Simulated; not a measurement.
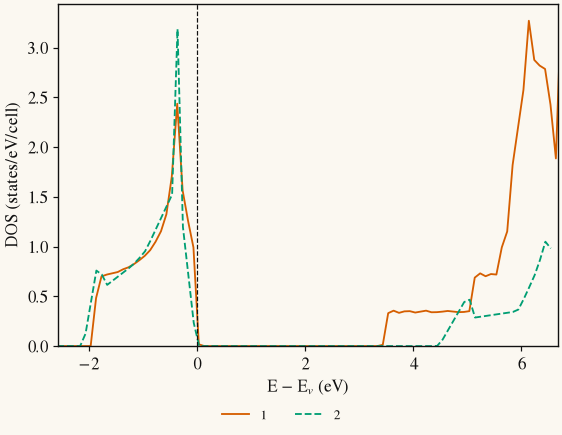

Total densities of states of LiH (sheet), 2 atoms in the cell, by two methods on the same cell. Each is counted from its own valence-band top.

Question: Which curve is which? The methods: PBE, HSE06.

Answer: 1 is PBE; 2 is HSE06. PBE gives a gap of 3.47 eV and HSE06 gives a gap of 4.48 eV.

The meshes differ, so part of the difference in shape comes from the coarser one.

Settings. PBE: DFT PBE, scalar-relativistic, plane waves, PAW, no spin polarisation, 12×12×1 k mesh, 420 eV cutoff. HSE06: DFT HSE06, scalar-relativistic, plane waves, PAW, no spin polarisation, 6×6×1 k mesh, 420 eV cutoff, Gaussian smearing of 0.02 eV.

The structure is an invented one, so it need not be a known or stable phase.

Time and hardware: of two timed runs behind this (inputs of 2 atoms), the shorter took 30 s of wall time and the longer 2.1 min, on one thread of Arm Neoverse V1. The hosts were shared, and the program was a development build.
